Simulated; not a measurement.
CdHg₃Te₄

```
Cd Hg Te
1.0
     4.69973    0.00000    0.00000
     0.00000    4.69973    0.00000
     0.00000    0.00000   13.26787
Cd Hg Te
1 3 4
Direct
  0.50000 0.50000 0.50000
  0.00000 0.00000 0.74949
  0.00000 0.00000 0.25051
  0.50000 0.50000 0.00000
  0.50000 0.00000 0.37617
  0.00000 0.50000 0.12531
  0.50000 0.00000 0.87469
  0.00000 0.50000 0.62383
```

Space group P-4m2; a structure generated by program, which may or may not match a known phase.

Computed with DFT PBE, scalar-relativistic, plane waves, PAW.

In a PAW calculation such maps are meaningful between the atoms, not at the nuclei.

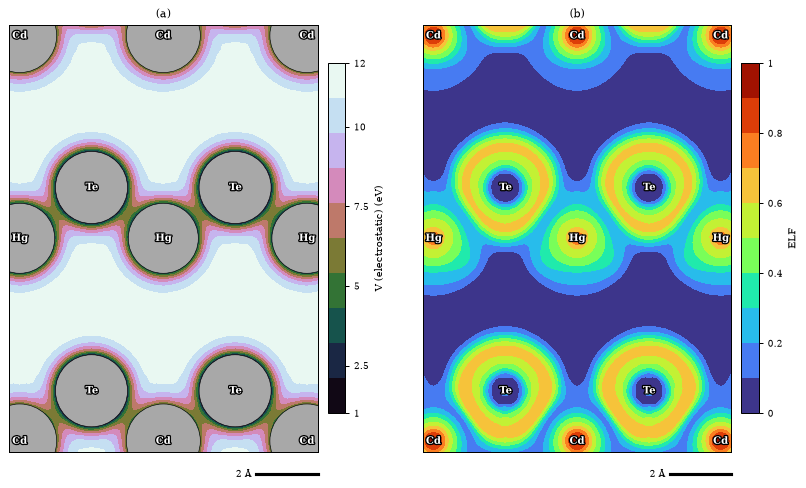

Figure 1. (a) electrostatic potential energy of an electron; (b) electron localisation function on the (010) plane of the conventional cell. Grey discs cover the atomic cores in the potential map.

**What do the fields say about this system?**

The section cuts through Cd, Hg and Te sites.
Cd–Te (2.87 Å): the ELF is about 0.50 at the midpoint and 0.15 at its lowest between the atoms.
Hg–Te (2.88 Å): the ELF is about 0.40 at the midpoint and 0.25 at its lowest between the atoms.
The features right at Cd and Hg lie inside the PAW spheres, where the map follows smoothed inner orbitals and isn't to be read closely.
Outside the cores the potential energy rises away from the atoms and is highest about 2.8 Å from the nearest atoms; its zero is arbitrary.

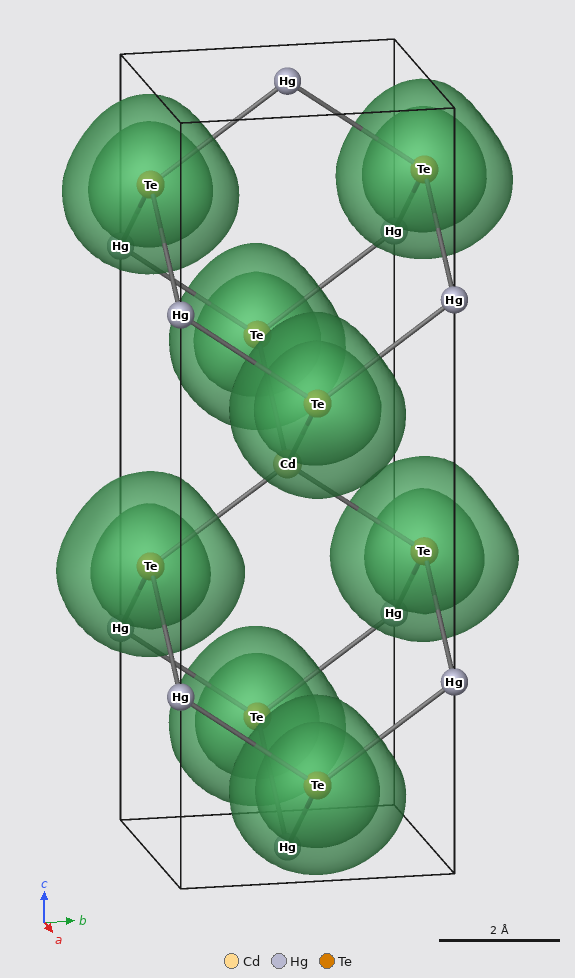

Figure 2. Isosurface of the electron localisation function at 0.55 (green), seen slightly off an axis. Core shells and regions of very low density are left out. Sticks mark near contacts.

**Describe the localisation domains.**

At this value the surface marks out four regions wrapped around Te (the valence shell of each), counted in one cell of 8 atoms. Any copies at cell faces, edges or corners count once.

**Does the calculation make it a metal, or give it a gap?**

It has no gap at the Fermi level in this calculation.

The PBE cell relaxation behind this (8 atoms in its input) took 66 s of wall time on 4 threads of Arm Neoverse V2, with a peak memory of 1.3 GiB. Command: `dft run input.yaml --threads 4 --pin off --max-ram 8192MiB --backend cpu --events-out ev --progress --plain --runs-dir out`. The host was shared, and the program was a development build.
